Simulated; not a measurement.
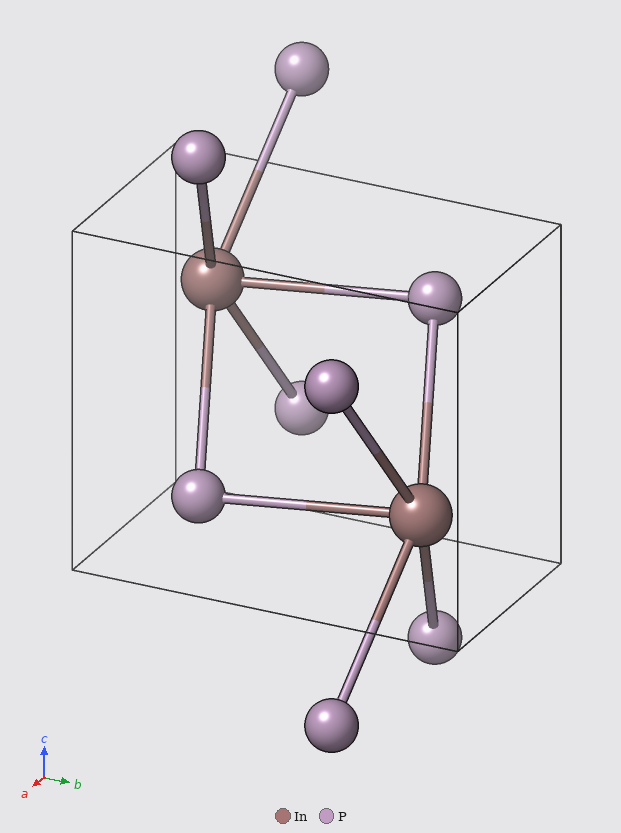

An orthographic ball-and-stick view of the structure, slightly off an axis. Lines trace the edges of the simulation cell. Some neighbours outside the box are added.

```yaml
crystal:
  lattice:
    - [4.12048, 0.00000, 0.00000]
    - [2.06024, -5.52843, 0.00000]
    - [0.00000, 0.00000, -4.24678]
  atoms:
    - { symbol: In, position: [0.39860, 0.20280, 0.75000] }
    - { symbol: In, position: [0.60140, 0.79720, 0.25000] }
    - { symbol: P, position: [0.14430, 0.71140, 0.75000] }
    - { symbol: P, position: [0.85570, 0.28860, 0.25000] }
```

Level of theory and settings: DFT, PAW plane waves, r2SCAN, a cutoff energy of 500 eV, 7×7×6 k-mesh, Gaussian smearing of 0.013 eV, no spin polarisation.

Q: Give the Bader charge of each element.

A: In +0.74 e; P -0.74 e.

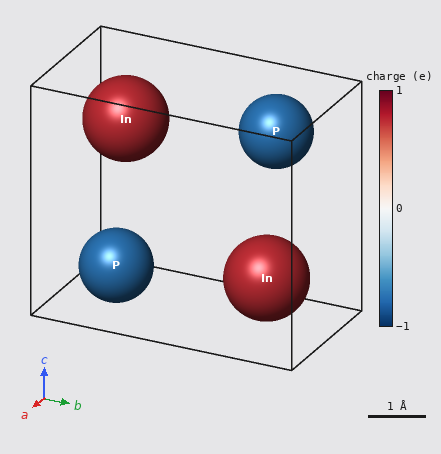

The atoms coloured by those charges.

The structure is a generated cell, made by putting these elements into a known structure type (the compound may or may not exist in this form); no relaxation was done. The program was used for an electronic-structure calculation on it.

At this level of theory the cell isn't at rest (stretched, at -8 GPa and force components up to 1.2 eV/Å), so its distances can differ from those at equilibrium, the more so the softer the solid.

Time and hardware: the run behind this (4 atoms in its input) took 30 s of wall time on one thread (processor not recorded). The program was a development build.
